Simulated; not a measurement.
## Run report: InGaP2, band-structure calculation (part 1 of 2)

System: InGaP2 (8 atoms in the cell).
Method: DFT, r2SCAN, plane waves, PAW, no spin polarisation.

The structure was built on a prototype by a generator; it need not be a known phase. The geometry comes from this level: r2SCAN. Figures and captions count atoms from 1; the log counts them from 0 in places.

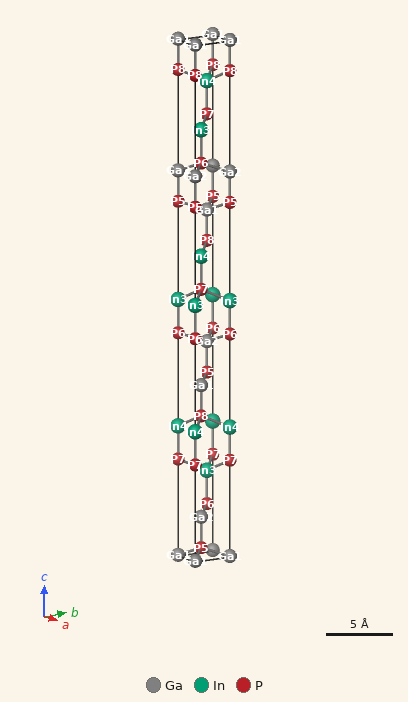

*The input geometry (ball-and-stick view of the cell 3 times as large as that of the calculation, set on its symmetry axes, seen slightly off an axis; atoms are numbered from 1 in the order of the input). An atom can appear more than once, as a periodic image.*

## Summary

| quantity | value |
| --- | --- |
| outcome | converged |
| space group (tolerance 0.01 Å) | R3m (160) |
| electrons treated | 72 |
| free energy | −21844.1200 eV |
| Fermi energy | 6.854 eV |
| gap on the k-point mesh | 1.20 eV |
| pressure | −0.01 GPa |
| largest force (length of the vector) | 0.004 eV/Å |
| hardware | 4 threads of Arm Neoverse V1, 24 GiB of memory available, shared host |
| wall time | 41 s (CPU time 2.7 min) |
| peak memory | 1.1 GiB |

## Input
```yaml
crystal:
  lattice:
    - [2.0071776049, 1.1588445305, 13.1734892199]
    - [-2.0071776049, 1.1588445305, 13.1734892199]
    - [0.0, -2.3176890611, 13.1734892199]
  atoms:
    - { symbol: Ga, position: [0.9976420417, -0.0023579583, -0.0023579583] }
    - { symbol: Ga, position: [0.2526551933, 0.2526551933, 0.2526551933] }
    - { symbol: In, position: [0.5027862891, 0.5027862891, 0.5027862891] }
    - { symbol: In, position: [0.7477740991, 0.7477740991, 0.7477740991] }
    - { symbol: P, position: [0.312502059, 0.312502059, 0.312502059] }
    - { symbol: P, position: [0.5674369058, 0.5674369058, 0.5674369058] }
    - { symbol: P, position: [0.8120095602, 0.8120095602, 0.8120095602] }
    - { symbol: P, position: [0.0571938518, 0.0571938518, 0.0571938518] }
kpoints:
  mp_grid: { grid: [8, 8, 8] }
  band_path:
    path:
      - [0.0, 0.0, 0.0]
      - [-0.5, -0.5, -0.5]
      - [-0.5, -0.1718255707, -0.8281744293]
      - [-0.1718255707, 0.1718255707, -0.5]
      - [0.0, 0.0, -0.5]
      - [0.0, 0.3359127854, -0.3359127854]
      - [-0.3359127854, 0.0, -0.6640872146]
      - [-0.5, 0.0, -0.5]
    npoints: 1
hamiltonian:
  xc: r2scan
scf:
  occupations: { method: fixed }
  n_extra_bands: 6
output:
  forces: true
  stress: true
  eigenvalues: true
  write_density: true
  write_potential: true
  elf: true
  volumetric_format: npy
```

Launch command:
```bash
dft run input.yaml --threads 4 --pin off --max-ram 6451MiB --backend cpu --events-out ev --progress --plain --runs-dir out
```

## What the program printed
```
basis.fft_grid_basis auto: the FFT boxes are laid along the combinations [[1, -1, 0], [0, 1, 0], [0, -1, 1]] of the cell's own vectors, 4.014, 13.376 and 4.014 Å long. The dense box has 30×100×30 points. Along the cell's own vectors, as sized, it would have 100×100×100, 11.11 times as many. Of the 6 symmetry operations that the crystal satisfies within crystal.symmetry.tolerance (time reversal apart; of a slab, those that keep its plane) the dense box along the cell's own vectors carries 6, and the one as laid loses 4 of those. basis.fft_grid_basis: typed keeps the cell's own vectors: state it where this run's energies or levels are differenced outside the engine with another run's, or held beside a run that keeps those vectors. Those combinations have planes normal to reciprocal vector 3, as the cell's own vectors have. Each planar average written beside output.write_density, output.write_potential has a row for each plane of the box: 30. The volumetric files lie along those combinations, not along the cell's own vectors: a cube or XSF file states them, and fields.json those of NumPy files.
scf.n_extra_bands = 6 over 36 filled bands (N_el = 72.0): the run solves 42 bands
Engine: dft, aarch64-unknown-linux-gnu
Pseudopotentials: kind: paw
Pseudopotential: Ga, paw, valence charge 13, recommended cutoff 500 eV (meta_gga), Ga.paw
Pseudopotential: In, paw, valence charge 13, recommended cutoff 500 eV (meta_gga), In.paw
Pseudopotential: P, paw, valence charge 5, recommended cutoff 500 eV (meta_gga), P.paw
Functional definition: r2SCAN
  parameter k0 = 0.174
  parameter k1 = 0.065
  parameter a1 = 4.9479
  exchange = r2scan_x(k0 = k0, k1 = k1, a1 = a1)
  correlation = r2scan_c
Crystal: 8 atoms, lattice volume = 183.850 Å³
Basis set: ecut = 500 eV, 4741 PW (Γ), FFT grids on a1−a2, a2, −a2+a3, exchange–correlation on 120×400×120 points (64 copies of the dense FFT grid, shifted against one another)
Bands: 42, of which v1, the nominal top of the filled ones, is band 36 counted from 1 (35 counted from 0)
Symmetry: 6 space group operations
Space group: R3m (ITA 160), of the structure as read, at distance tolerance 5.7e-5 Å
k-points: 65 of 512 (time reversal used)
Non-local potential: Ga, projectors of the file, l = 0: 2, l = 1: 2, l = 2: 3, l = 3: 1
Non-local potential: In, projectors of the file, l = 0: 2, l = 1: 2, l = 2: 2, l = 3: 2
Non-local potential: P, projectors of the file, l = 0: 2, l = 1: 2, l = 2: 2
PAW form: soft (Blöchl's): semilocal exchange-correlation on the pseudo side does not see the compensation charge
PAW frozen core: Ga, regenerated for the run's functional (the file was generated under x = pbe(κ = 0.804, μ = 0.2195149727645171), c = pbe(β = 0.06672455060314922))
PAW frozen core: In, regenerated for the run's functional (the file was generated under x = pbe(κ = 0.804, μ = 0.2195149727645171), c = pbe(β = 0.06672455060314922))
PAW frozen core: P, regenerated for the run's functional (the file was generated under x = pbe(κ = 0.804, μ = 0.2195149727645171), c = pbe(β = 0.06672455060314922))
PAW one-centre angular grid: Ga, 590 points (default); XC on 160 Gauss nodes
PAW one-centre angular grid: In, 590 points (default); XC on 289 of its mesh's 2783 points in the sphere
PAW one-centre angular grid: P, 302 points (default); XC on 160 Gauss nodes
Initial density: superposition of atomic densities (neutral atoms: chi_scale 0, normalization atom), corrected by the library's trained network
Initial wavefunctions: pseudopotential atomic-orbital guess
Functional: x = r2scan, c = r2scan; τ floored in thin density (d = 2e-4 eV/Å³)
SCF iter   1: F=—  HF=-21844.092231 eV  |F-HF|=—  |Δ(HF+E_count)|=         —  Δρ=7.65e-3  dr2=8.83e-2  dr2_τ=3.72e-2  ethr=1.77e-3  ⟨swp⟩=5.8  Hψ=10648  notcnv=0  defer=240
preconditioner: auto → Resta (q_TF=auto, 2.334 Å⁻¹)  ε∞=3.8  [insulator: Δε(μ)=1.186 eV  Ē_g=13.930 eV  n_scr=44 (ndim 8)  ℏωp=23.2 eV  f_vac=0.017  ε∞_Penn≈3.8]
SCF iter   2: F=—  HF=-21844.120551 eV  |F-HF|=—  |Δ(HF+E_count)|=   2.83e-2  Δρ=2.43e-3  dr2=7.39e-3  dr2_τ=3.60e-4  ethr=1.23e-4  ⟨swp⟩=3.0  Hψ=5856  notcnv=0  defer=260
SCF iter   3: F=—  HF=-21844.119797 eV  |F-HF|=—  |Δ(HF+E_count)|=   7.54e-4  Δρ=1.64e-3  dr2=2.65e-3  dr2_τ=5.72e-5  ethr=1.03e-5  ⟨swp⟩=2.4  Hψ=5143  notcnv=0  defer=260
SCF iter   4: F=—  HF=-21844.120050 eV  |F-HF|=—  |Δ(HF+E_count)|=   2.53e-4  Δρ=3.90e-4  dr2=2.80e-4  dr2_τ=9.00e-6  ethr=3.69e-6  ⟨swp⟩=2.9  Hψ=5030  notcnv=0  defer=260
SCF iter   5: F=—  HF=-21844.120102 eV  |F-HF|=—  |Δ(HF+E_count)|=   5.21e-5  Δρ=8.22e-5  dr2=2.44e-5  dr2_τ=7.66e-7  ethr=3.89e-7  ⟨swp⟩=3.0  Hψ=5101  notcnv=0  defer=260
SCF iter   6: F=—  HF=-21844.120035 eV  |F-HF|=—  |Δ(HF+E_count)|=   6.76e-5  Δρ=3.18e-5  dr2=3.37e-6  dr2_τ=7.81e-8  ethr=3.39e-8  ⟨swp⟩=2.4  Hψ=3864  notcnv=0  defer=260
SCF iter   7: F=—  HF=-21844.120036 eV  |F-HF|=—  |Δ(HF+E_count)|=   9.54e-7  Δρ=6.35e-6  dr2=1.07e-7  dr2_τ=5.38e-9  ethr=4.67e-9  ⟨swp⟩=2.2  Hψ=4207  notcnv=0  defer=260
SCF iter   8: F=-21844.120036 eV  HF=-21844.120036 eV  |F-HF|=1.04e-8  |Δ(HF+E_count)|=   3.34e-8  Δρ=2.09e-6  dr2=1.24e-8  dr2_τ=5.91e-10  ethr=1.39e-10  ⟨swp⟩=20.2  Hψ=23804  notcnv=0
SCF 1 converged in 8 iterations: F = -21844.120036 eV  dr2 = 1.24e-8
  greatest PAW one-centre occupation: 0.994 electrons in one spin orbital (limit 2), on the Ga atom at site 0 (counted from 0), in its partial waves of l = 2
```

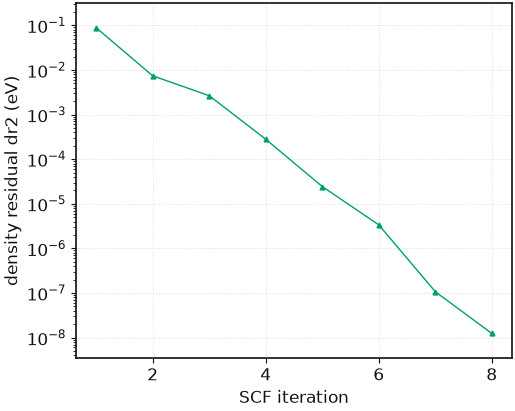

*Convergence of the self-consistent field: density residual dr2 against the SCF iteration.*

The residual falls at every step.

```
NSCF: frozen V_eff on 8 k-points
SCF converged after 8 iterations
Free energy (F): -21844.120036 eV
Harris-Foulkes:  -21844.120036 eV  (|F-HF|=1.04e-8)
Internal energy: -21844.120036 eV  (E = F + TS)
E sigma→0 (E₀):  -21844.120036 eV
Fermi energy:    6.854080 eV
--- Per-component energies (eV) ---
  E_band       = -267.800278
  E_kinetic    = 995.898270
  E_local      = -7316.629309  (includes V_loc(G=0)·N_el)
  E_nonlocal   = 1724.495439
  E_hartree    = 3199.787424
  E_xc         = -758.990056
  E_vxc        = -590.756736  (∫ρ·V_xc dr)
  E_paw        = -14683.427292  (= ΣΔE_a)
  E_vpaw       = -1512.804599  (= ΣTr[D̂ρ^β])
  E_aug_tail   = -0.000058  (compensation charges beyond the density's cutoff)
  E_vtau       = 32.421711  (kinetic-family band-sum trace: ∫τ·v_τ [+ j·A + Jᵃ·Aᵃ] dr)
  E_ewald      = -5005.516037
  E_core_change = 0.261583  (= ΣΔE_core)
  E_smearing   = -0.000000  (= −TS)
  E_closure    = -0.000000  (closes the sum)
  Σ components = -21844.120036   (vs F -21844.120036, Δ=0.00e0)
--- Forces (eV/Å), atoms counted from 1 ---
  atom   1  Ga     0.00000000    -0.00000000     0.00379313
  atom   2  Ga     0.00000000    -0.00000000     0.00198028
  atom   3  In     0.00000000    -0.00000000     0.00123589
  atom   4  In     0.00000000    -0.00000000     0.00063850
  atom   5  P      0.00000000     0.00000000    -0.00196266
  atom   6  P      0.00000000     0.00000000    -0.00330557
  atom   7  P      0.00000000     0.00000000     0.00005452
  atom   8  P     -0.00000000     0.00000000    -0.00243213
  max |Σ_I F_I| component: 1.95e-6 eV/Å
--- Stress (GPa, compression-positive) ---
       -0.032864       0.000000       0.000000
        0.000000      -0.032864      -0.000000
        0.000000      -0.000000       0.020992
  P = ⅓ Tr σ = -0.0149 GPa (-0.149 kbar)
--- Band table (eV; the first three rows and the last of 65) ---
  k-point 0: bands = ["-8.4180", "-8.3754", "-8.3358", "-8.3358", "-8.3227", "-8.3227", "-8.2560", "-8.2560", "-8.2499", "-8.2499", "-8.0244", "-7.9651", "-7.9320", "-7.9320", "-7.9097", "-7.9097", "-7.7594", "-7.7594", "-7.7462", "-7.7462", "-5.7508", "-4.9466", "-4.8649", "-3.7349", "0.3758", "2.9544", "2.9652", "5.4340", "5.4340", "5.9737", "5.9737", "6.3118", "6.3118", "6.6252", "6.8541", "6.8541", "8.0515", "8.1064", "9.1030", "9.5345", "10.8729", "10.8729"]
  k-point 1: bands = ["-8.4188", "-8.3768", "-8.3434", "-8.3318", "-8.3217", "-8.3179", "-8.2587", "-8.2563", "-8.2516", "-8.2487", "-8.0390", "-7.9790", "-7.9287", "-7.9212", "-7.9004", "-7.8973", "-7.7668", "-7.7585", "-7.7511", "-7.7437", "-5.5792", "-4.8105", "-4.6743", "-3.6058", "0.4641", "2.7111", "3.0290", "4.4917", "4.9068", "5.1545", "5.4195", "5.6587", "5.7334", "6.2031", "6.5017", "6.6056", "8.9108", "8.9909", "9.7745", "10.2761", "10.7851", "10.9901"]
  k-point 2: bands = ["-8.4235", "-8.3825", "-8.3589", "-8.3230", "-8.3175", "-8.3069", "-8.2657", "-8.2553", "-8.2544", "-8.2461", "-8.0779", "-8.0218", "-7.9092", "-7.8981", "-7.8757", "-7.8697", "-7.7839", "-7.7599", "-7.7522", "-7.7359", "-5.0950", "-4.3865", "-4.1908", "-3.2694", "0.5705", "1.9148", "2.5197", "3.3907", "3.4877", "4.1350", "4.6257", "4.8821", "5.1171", "5.8147", "6.0194", "6.1268", "8.9757", "9.2584", "9.7369", "10.1127", "10.4593", "11.3696"]
  k-point 64: bands = ["-8.4179", "-8.3755", "-8.3357", "-8.3357", "-8.3227", "-8.3227", "-8.2560", "-8.2560", "-8.2499", "-8.2499", "-8.0238", "-7.9657", "-7.9319", "-7.9319", "-7.9097", "-7.9097", "-7.7594", "-7.7594", "-7.7462", "-7.7462", "-5.6762", "-5.3229", "-4.2254", "-4.1165", "1.0497", "1.3024", "4.9667", "5.1933", "5.4482", "5.4482", "5.8924", "5.8924", "6.4633", "6.4633", "6.7620", "6.7620", "8.1064", "8.5217", "9.3464", "9.4850", "10.9474", "10.9928"]
```

## File bands.tsv
```
# k_distance	band_0	band_1	band_2	band_3	band_4	band_5	band_6	band_7	band_8	band_9	band_10	band_11	band_12	band_13	band_14	band_15	band_16	band_17	band_18	band_19	band_20	band_21	band_22	band_23	band_24	band_25	band_26	band_27	band_28	band_29	band_30	band_31	band_32	band_33	band_34	band_35	band_36	band_37	band_38	band_39	band_40	band_41
# fermi_ev = 6.854080
# lock_threshold_ev = 1e-6
# [0, 0, 0] at k_distance = 0.000000
# [-0.5, -0.5, -0.5] at k_distance = 0.238478
# [-0.5, -0.1718255707, -0.8281744293] at k_distance = 1.265782
# [-0.1718255707, 0.1718255707, -0.5] at k_distance = 1.427209
# [0, 0, -0.5] at k_distance = 1.965085
# [0, 0.3359127854, -0.3359127854] at k_distance = 2.496870
# [-0.3359127854, 0, -0.6640872146] at k_distance = 2.656470
# [-0.5, 0, -0.5] at k_distance = 3.170122
# levels_relative_to = fermi_ev
# free_energy_ev = -21844.120036
```
